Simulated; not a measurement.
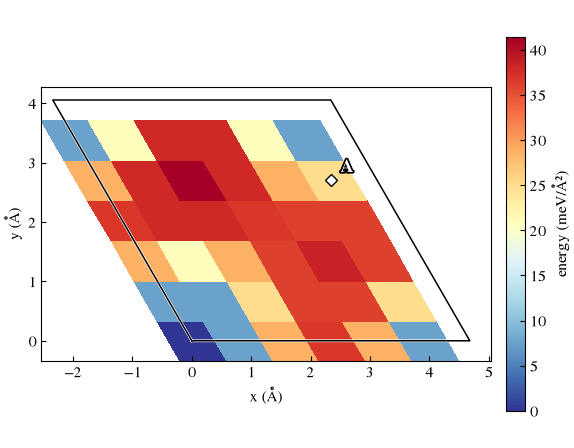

A bilayer of two CdTe sheets of the honeycomb type, the upper one turned by 180 degrees about the normal (4 atoms in the cell). 
- The upper layer of a bilayer is slid over the lower one; relaxed at each slide: the heights of all atoms; the origin of the map has Te4 above Cd1.
- Places are given modulo a cell vector. The map is drawn in real space over the plane of the slide.
- Grid: 6 × 6 points; 17 points were computed and 19 follow by symmetry.
- Energies are in meV/Å², from the lowest grid point.
- The relaxed layer distance jumps between some neighbouring points.
- All numbers below come from DFT PBE+D3(BJ), scalar-relativistic, plane waves, PAW. Settings: cutoff 420 eV, k-mesh 6×6×1, gaussian smearing 0.05 eV, no spin polarisation.

Drawn: one coloured cell a grid point, the outline of one cell of the plane, the point A.

**Is A at rest? If not, where is it pushed?**

A, at (5/6, 4/6) of the cell vectors, is not a stationary point. The computed force is 0.5 eV/Å in the plane, pointing up in the picture (components 0.00 and 0.50 eV/Å, for the cell of 18.96 Å², or 26 meV/Å² for each Å).

PAW datasets: the set soft_1.

The run behind this (4 atoms in its input) took 25 min of wall time on one thread of Intel Xeon Platinum 8259CL (Skylake/Cascade Lake). Command: `dft run input.yaml --threads 1 --pin off --max-ram 3072MiB --backend cpu --events-out ev --progress --plain --runs-dir out`. The host was shared, and the program was a development build.
